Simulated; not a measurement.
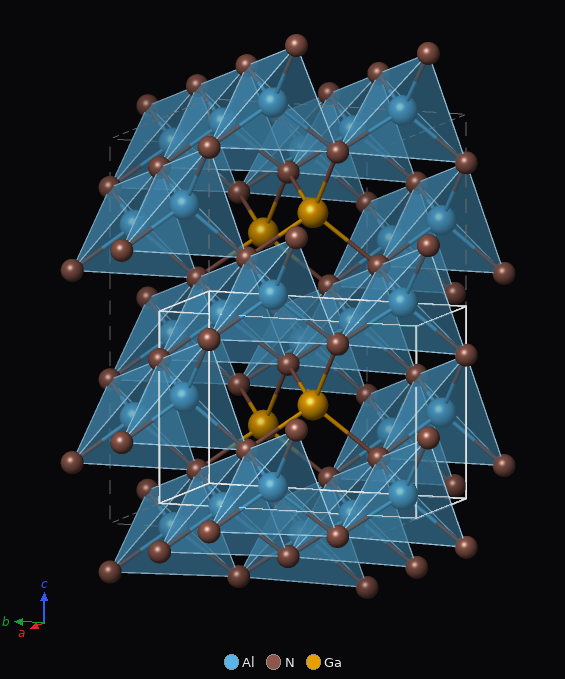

Structure drawing (polyhedral), viewed from a general direction. A block of 2×1×2 cells is shown, with one simulation cell in solid outline. Some atoms of the next cells are drawn as well.

The input:
```yaml
crystal:
  lattice:
    - [3.1131372949, 0.0, 0.0]
    - [0.0, 6.2264767535, 0.0]
    - [0.0, 0.0, 4.3985698813]
  atoms:
    - { symbol: Al, position: [0.0, 0.7527590376, 9.0053e-06] }
    - { symbol: "N", position: [0.5, 0.7564549778, 0.2444475813] }
    - { symbol: Al, position: [0.5, 0.0, 0.5004135365] }
    - { symbol: "N", position: [0.0, 0.0, 0.7474504926] }
    - { symbol: Al, position: [0.0, 0.2472409624, 9.0053e-06] }
    - { symbol: "N", position: [0.5, 0.2435450222, 0.2444475813] }
    - { symbol: Ga, position: [0.5, 0.5, 0.4995330056] }
    - { symbol: "N", position: [0.0, 0.5, 0.763689792] }
kpoints:
  mp_grid: { grid: [8, 4, 6] }
  band_path:
    path:
      - [0.0, 0.0, 0.0]
      - [0.5, 0.0, 0.0]
      - [0.5, 0.5, 0.0]
      - [0.0, 0.5, 0.0]
      - [0.0, 0.0, 0.5]
      - [0.5, 0.0, 0.5]
      - [0.5, 0.5, 0.5]
      - [0.0, 0.5, 0.5]
    npoints: 1
hamiltonian:
  xc: pbe
scf:
  occupations: { method: fixed }
  n_extra_bands: 12
magnetization:
  noncollinear: true
  spin_orbit: true
output:
  forces: true
  stress: true
  eigenvalues: true
```
Run as:
```sh
dft run input.yaml --threads 4 --pin off --max-ram 6451MiB --backend cpu --events-out ev --progress --plain --runs-dir out
```

Results below were computed with an electronic-structure code, DFT, PBE with spin-orbit coupling, plane waves, PAW; the settings were plane-wave cutoff 420 eV, 8×4×6 k-mesh, no moments seeded, so the run stays non-magnetic, spinor wavefunctions.

> Is it conducting or gapped at this level?

An insulator at this level, with a gap of 3.23 eV, indirect; the smallest direct gap is 3.32 eV.

> What pressure does the calculation give for this cell?

The computed pressure is 5.0 GPa (compressed: it would expand).

The model was built from a structure type filled with these elements by a generator (whether the compound takes this form wasn't checked). Earlier steps of the study, as a rule a relaxation of our own, may have changed the cell and positions, so they can lie some per cent off the listed ones. The program was used for an electronic-structure calculation on it.

At this level of theory the run's own cell isn't at rest (compressed, at 5 GPa), so its distances can differ from those at equilibrium, the more so the softer the solid.

Cost: the run behind this (8 atoms in its input) needed 36 s of wall time on 4 threads of Arm Neoverse V2, with a peak memory of 0.99 GiB. The host was shared, so the time is rough. The program was a development build.
